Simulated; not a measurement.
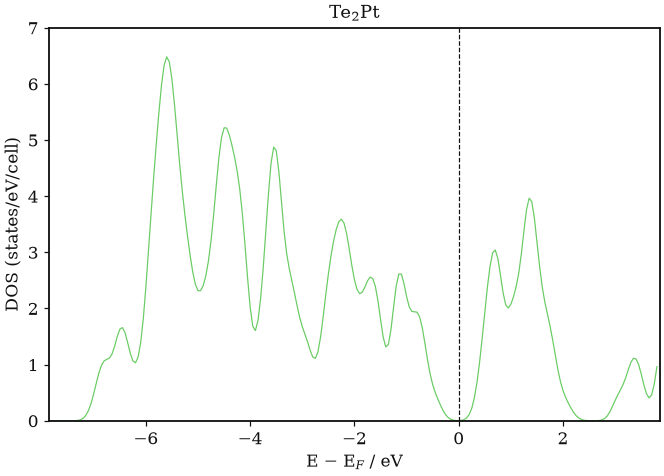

Density of states. Energies are counted from the Fermi level, put mid-gap where there is a gap. The curve is built from the levels of the k mesh with Gaussians 0.3 eV wide, which also blur the band edges.

System: Te2Pt (slab), 3 atoms in the cell, 1T monolayer type, hydrostatic strain −0.5%.

Level of theory: DFT, r2SCAN, plane waves, PAW, no spin polarisation, 12×12×1 k mesh, 500 eV cutoff.

### Metal or insulator, going by the density of states?

There is a gap; over the k points computed it is 0.80 eV (indirect; the smallest direct gap is 1.35 eV).

### How wide is the upper valence band?

The upper group of valence states starts about 6.6 eV under the valence-band top (which lies at −0.4 eV on this axis), with a gap beneath it; it holds about 18 electrons a cell.

### Where is the tallest peak of the filled states in the window?

Within the window shown, the tallest peak of the filled states lies 5.2 eV under the valence-band top, at about 6.5 states per eV and cell.

Spin-orbit coupling is left out, which matters for Pt and Te.

Cost: the r2SCAN single point behind this (3 atoms in its input) took 13 s on 4 threads of Arm Neoverse V1. Launch command: `dft run input.yaml --threads 4 --pin off --max-ram 5529MiB --backend cpu --events-out ev --progress --plain --runs-dir out`. The host was shared, and the program was a development build.
